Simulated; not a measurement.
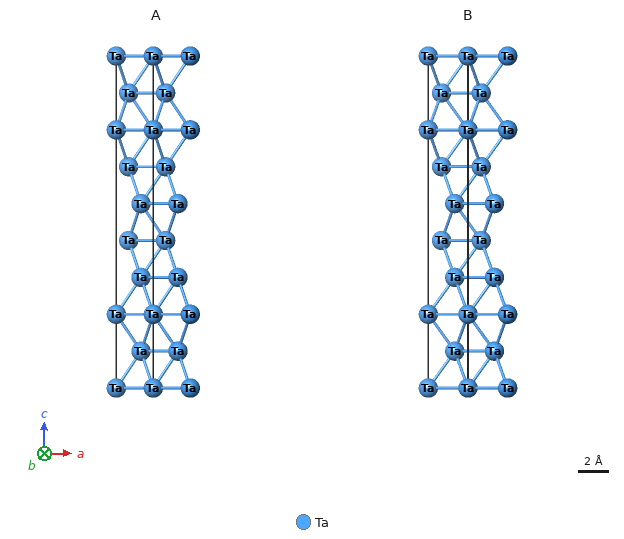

Two geometries of crystalline Ta (built on the samarium (9R)_166 type) (coarse preliminary run), drawn at one scale. One is the start of a relaxation, the other its converged end. A ball-and-stick model of the conventional cell (3 times the calculation's cell), repeated 2 × 1 × 1 with one cell outlined, seen along the b axis. Lengths and directions refer to the drawn axes.

Level of theory: DFT PBE, scalar-relativistic, plane waves, PAW. Settings: plane-wave cutoff 420 eV; k-point mesh 6 × 6 × 6; occupations gaussian; smearing width 0.1 eV; no spin polarisation; cell and atoms relaxed; force threshold 0.04 eV/Å; at most 70 steps.

### Which one is relaxed?

Structure A is the relaxed one. Case: samarium (9R) type (R-3m, No. 166). The energy falls by 210 meV per atom in 5 accepted moves (6 points after the start). The largest force component goes from 0.0099 to 0.014 eV/Å. The pressure goes from −19.91 to −0.04 GPa. At 1 point the geometry stayed and the basis and grid were re-selected for the new cell (energy shift of 0.4 meV per atom at most each time). The atoms keep their places relative to the cell (all moves are under 0.005 Å). Cell: a = b 3.134 → 2.922 Å (−6.8 %), c 22.723 → 22.720 Å (0.0 %). Volume −13.1 %. Among the contacts that change: Ta–Ta 3.134 → 2.922 Å, Ta–Ta 3.106 → 3.037 Å. The space group stays R-3m (No. 166). The run took about 10 core-seconds on a shared host.
